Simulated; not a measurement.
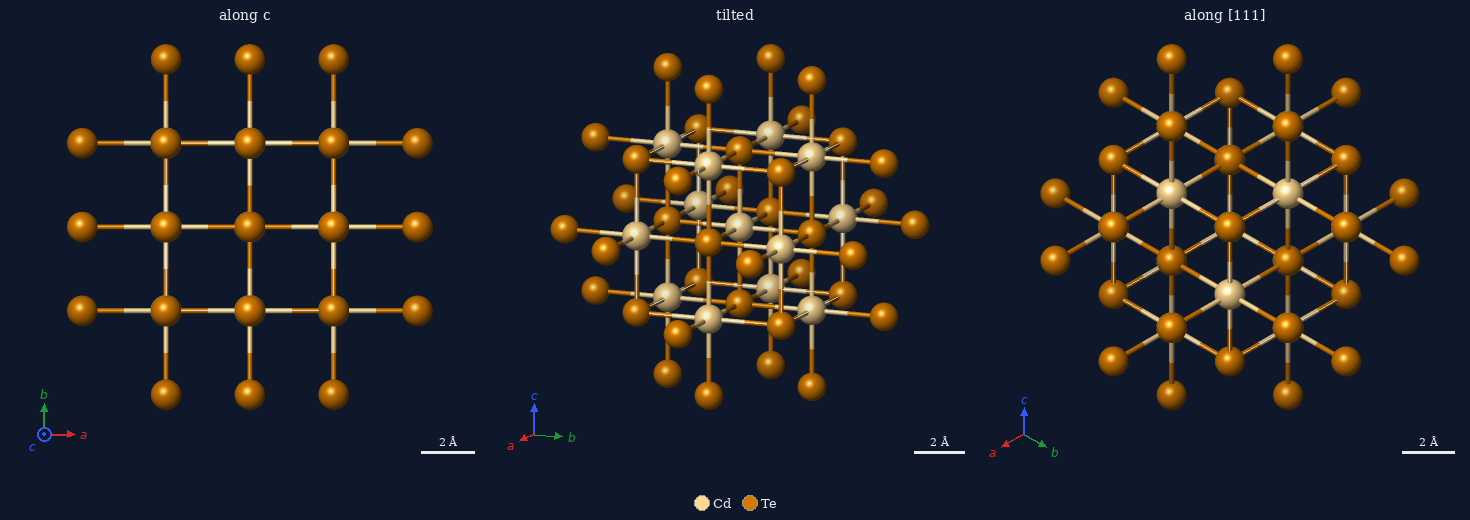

An orthographic ball-and-stick view of the structure, along the c axis, slightly off an axis and along [111]. The box is the conventional unit cell; atoms on or close to its faces, edges and corners are drawn wherever they repeat. Some neighbours outside the box are added.

The composition is CdTe.

Question: Identify the structure type.

Answer: Rock salt (NaCl type).

Question: Give the coordination environment of Cd.

Answer: Each Cd has six Te in an octahedral arrangement at about 3.2 Å.

Question: How do the bonded atoms link up through the crystal?

Answer: The bonds build a three-dimensional framework.

Starting structure: a structure type known for this compound. The cell was then set to another volume. It was the input of a calculation with the program.

At this level of theory the cell isn't at rest (stretched, at -6 GPa), so its distances can differ from those at equilibrium, the more so the softer the solid.

The PBEsol single point behind this (2 atoms in its input) took 1.4 s of wall time on 4 threads (processor not recorded). The program was a development build.
